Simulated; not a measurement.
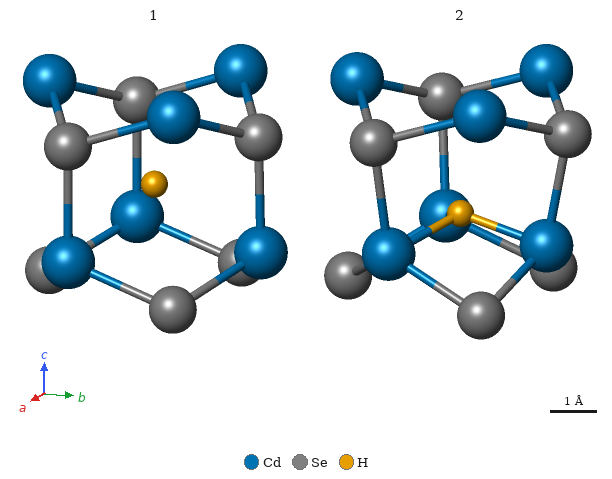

Two geometries of a defect cell of composition Cd48Se48H (cell charge −1), drawn at one scale. One is the start of a relaxation, the other its converged end. The picture is a ball-and-stick view of the atoms within 5.0 Å of the atom that moves most (axes of the cell of the calculation (origin shifted)), seen slightly off an axis.

Level of theory: DFT, PBEsol, PAW, plane waves. Settings: plane-wave cutoff 420 eV; k-point mesh 1 × 1 × 1; mesh shifted by (0.25, 0.25, 0.25); no spin polarisation; atoms relaxed in a fixed cell; force threshold 0.03 eV/Å; at most 80 steps.

Which geometry has the lower energy?

Answer. Structure 2 is the relaxed one. The H atom moves most: 0.68 Å along −c. By element the largest moves are H 0.68 Å, Cd 0.50 Å, Se 0.26 Å. The lattice vectors keep their values. Among the contacts that change: Cd–H 2.845 → 2.076 Å, Cd–H 2.850 → 2.107 Å, Cd–H 2.833 → 2.165 Å, Cd–Se 2.696 → 2.638 Å. New near contacts form: Cd–H (2.85 → 2.08 Å), Cd–H (2.85 → 2.11 Å). Over 6 geometry steps the energy falls by 1.310 eV per cell of the calculation. The largest force component goes from 0.67 to 0.015 eV/Å.

Limits of the set-up: the cell is charged, on a uniform background, and energies carry no finite-size correction.

Cost: the PBEsol relaxation behind this (97 atoms in its input) took 26 s of wall time on one NVIDIA GB300 GPU, with 8 threads of Arm Neoverse V2. The command was `dft run in.yaml --threads 8 --pin off --max-ram 118750MiB --runs-dir r --events-out ev --progress --plain --backend cuda --devices 0,`. The host was shared, and the program was a development build.
